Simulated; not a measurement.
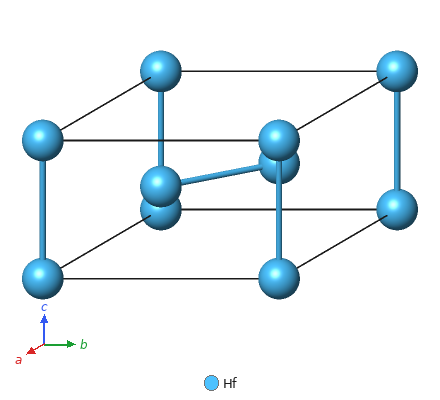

The structure, seen along [211]; the drawing may span several cells.

Given this structure, the geometry relaxed with DFT, PBE, plane waves (420 eV) with PAW, scalar-relativistic; the starting structure was generated, so it need not be a known form of this composition, written in its standard cell:

```
Hf
1.0
     4.99459    0.00000    0.00000
    -2.49730    4.32544    0.00000
     0.00000    0.00000    3.10167
Hf
3
Cartesian
  0.0000 0.0000 0.0000
  0.0000 2.8836 1.5508
  2.4973 1.4418 1.5508
```

Question: What does the kinematic electron diffraction pattern along [211] look like at 120 kV (B = 0.5 Å²)?

Answer: The spots form a centred rectangular net (close to hexagonal) with both shortest vectors at d = 2.52 Å, 60.6° apart. They are -1 1 1 and 0 -1 1. The pattern has symmetry 2mm. Reflections such as 1 0 -2, 0 2 -2, 2 -2 -2 are allowed by the space group alone, but for these atoms absent or too weak to see.

Strongest reflections with d > 0.80 Å, one of each family (|F|² from tabulated Gaussian fits of the electron scattering factors, times a small damping for the curvature of the Ewald sphere):

| hkl | d (Å) | I (strongest = 100) |
| --- | --- | --- |
| 1 -2 0 | 2.497 | 100 |
| 1 -1 -1 | 2.521 | 45 |
| 2 -4 0 | 1.249 | 26 |
| 2 -3 -1 | 1.446 | 16 |
| 3 -6 0 | 0.832 | 8 |
| 3 -5 -1 | 0.945 | 5 |

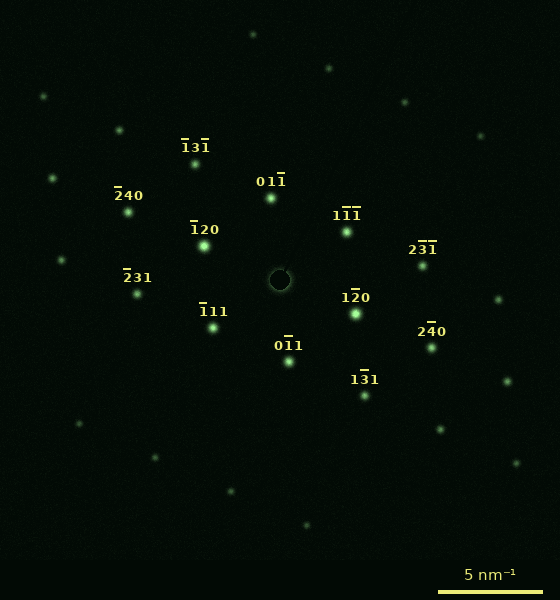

Calculated pattern, seen from the source side with [211] pointing towards the source.

Run time: the PBE relaxation behind this (3 atoms in its input) took 57 s of wall time on one thread (processor not recorded). The program was a development build.
